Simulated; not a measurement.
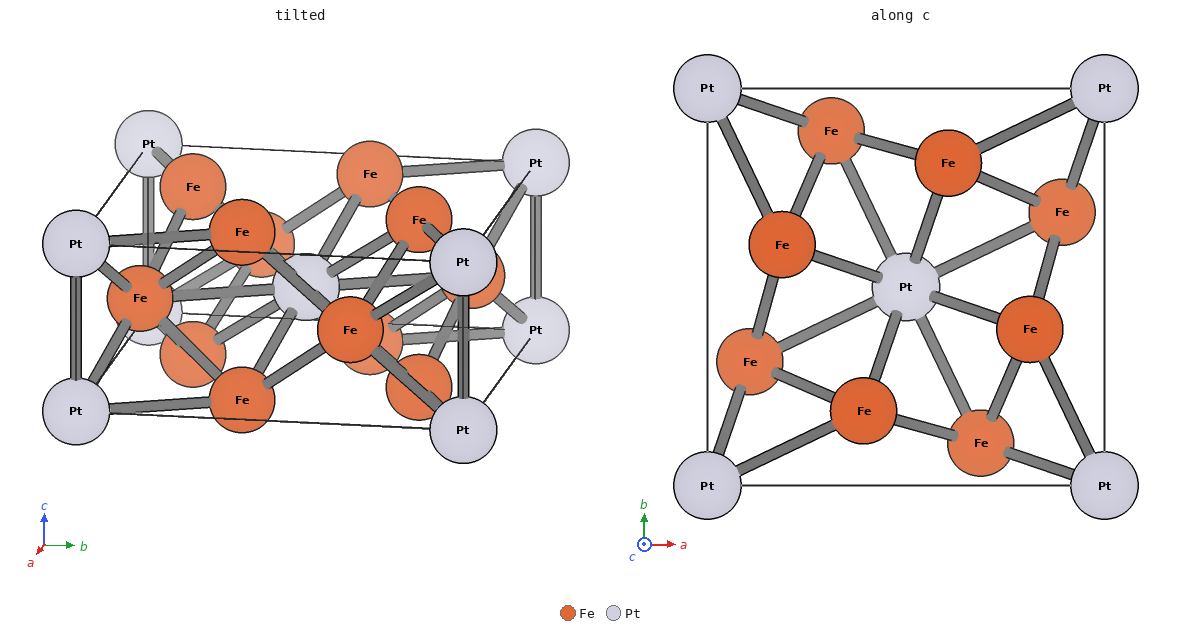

Ball-and-stick drawing of the structure, looking slightly off an axis and along the c axis. Thin lines show the conventional unit cell, with boundary atoms drawn in all their periodic places. Cell: a = 6.61 Å, b = 6.61 Å, c = 2.91 Å, α = 90.00°, β = 90.00°, γ = 90.00°.

Starting structure: a structure type filled with these elements by a generator (whether the compound takes this form wasn't checked). Earlier steps of the study, as a rule a relaxation of our own, may have changed the cell and positions, so they can lie some per cent off the listed ones. A calculation with the program used it as input.

In words:

The formula is Fe4Pt. The symmetry is that of I4/m (No. 87), on a body-centred tetragonal lattice. Content of the cell: 8 Fe, 2 Pt (Z = 2).

Level of theory: DFT PBE, scalar-relativistic, plane waves, PAW. Settings were plane waves up to 420 eV, k-points about 0.17 Å⁻¹ apart, Gaussian smearing of 0.1 eV, collinear spins.

Which atoms carry magnetic moments in this run, and how do they order?

The state reached is ferromagnetic. Sizes: Fe 2.7 μB and Pt 0.5 μB; net moment 11.2 μB in the run's cell of 5 atoms.

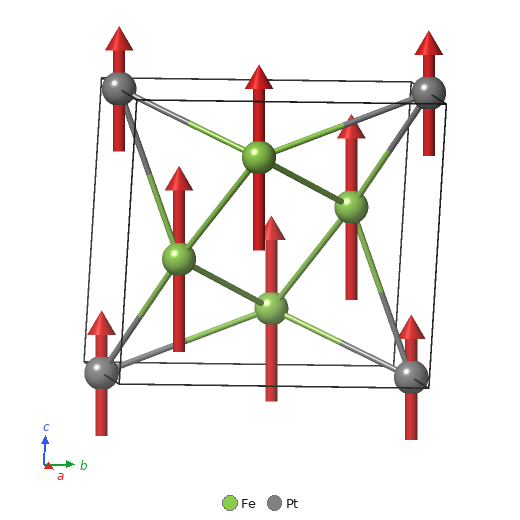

Site moments above 0.25 μB as arrows, small induced ones on non-metal atoms left out (red along the largest or up, blue against, purple across). The run's cell of 5 atoms is drawn in a reduced setting, so axes and origin can differ from the first picture.

Does it come out as a metal, or with a gap?

No gap: in this calculation bands cross the Fermi level.

Give the Bader charge of each element.

Fe +0.23 e; Pt -0.91 e.

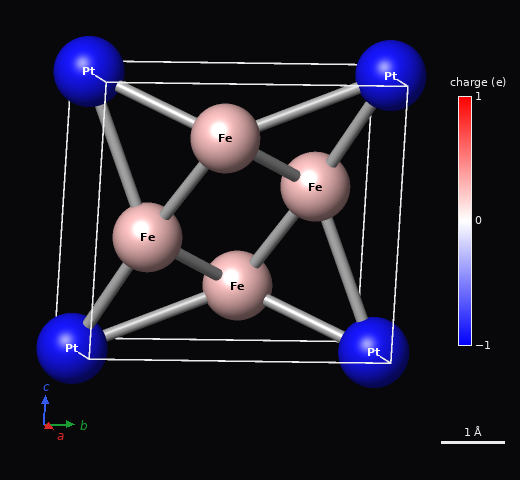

The atoms coloured by those charges. The run's cell of 5 atoms is drawn in a reduced setting, so axes and origin can differ from the first picture.

Can this geometry be taken as optimised?

Yes. All forces vanish to within 0.01 eV/Å. The pressure is 0.0 GPa, close to zero.

Timing: a run of the calculation behind this (5 atoms in its input, 2 SCF iterations) took 2.6 min (wall time) on 4 threads of Arm Neoverse N1, with a peak memory of 1.9 GiB. Launch command: `dft run input.yaml --threads 4 --pin off --max-ram 8192MiB --backend cpu --events-out ev --progress --plain --runs-dir out`. The host was shared, so the time is rough. The program was a development build.
